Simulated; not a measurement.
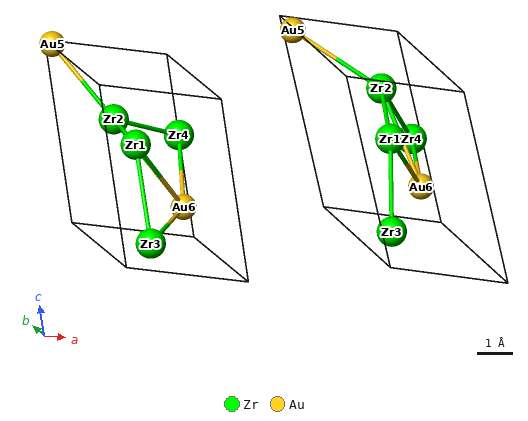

Two geometries of solid Zr$_{2}$Au (built on the cubic Laves (C15)_227 type) (coarse preliminary run), drawn at one scale. One is the start of a relaxation, the other its converged end. Style: ball-and-stick. Shown: the cell of the calculation, reduced to other axes, slightly off an axis. Lengths and directions refer to the drawn axes.

Level of theory: DFT PBE, scalar-relativistic, plane waves, PAW. Settings: plane-wave cutoff 420 eV; k-point mesh 6 × 6 × 6; occupations gaussian; smearing width 0.1 eV; no spin polarisation; cell and atoms relaxed; force threshold 0.015 eV/Å; at most 120 steps.

Which one is relaxed?

Answer. The right one is the relaxed one. The atom that moves furthest relative to the cell is Zr4 (0.88 Å roughly along [0 1 −1]). By element the largest moves are Zr 0.88 Å, Au 0.56 Å. Cell: a 5.455 → 5.285 Å (−3.1 %), b 5.502 → 5.958 Å (+8.3 %), c 5.537 → 5.958 Å (+7.6 %), α 60.4° → 52.7°, β 89.0° → 90.0°, γ 60.3° → 63.7°. Volume +3.4 %. Near-neighbour distances that change, for instance: Zr2–Zr4 4.747 → 2.983 Å, Zr3–Zr4 4.670 → 2.983 Å, Zr2–Zr3 4.641 → 2.983 Å, Zr2–Au6 3.329 → 4.411 Å. New near contacts form: Zr2–Zr3 (4.64 → 2.98 Å), Zr2–Zr4 (4.75 → 2.98 Å), Zr3–Zr4 (4.67 → 2.98 Å). The space group (tolerance 0.01 Å) goes from P1 (No. 1) to R32 (No. 155). After 11 accepted moves (13 points after the start) the energy has fallen by 631 meV per atom. The largest force component goes from 3.4 to 0.00091 eV/Å. Pressure: 10.32 GPa at the start and 0.01 GPa at the end. The SCF was repeated twice at an unchanged geometry on a basis and grid sized afresh for the cell, which shifted the energy by 1.1 meV per atom at most.

The PBE cell relaxation behind this (6 atoms in its input) took 11 min (wall time) on one thread of Intel Xeon Platinum 8488C (Sapphire Rapids), with a peak memory of 0.81 GiB. Launch command: `dft run input.yaml --threads 1 --pin off --max-ram 2560MiB --backend cpu --events-out ev --progress --plain --runs-dir out`. The host was shared, and the program was a development build.
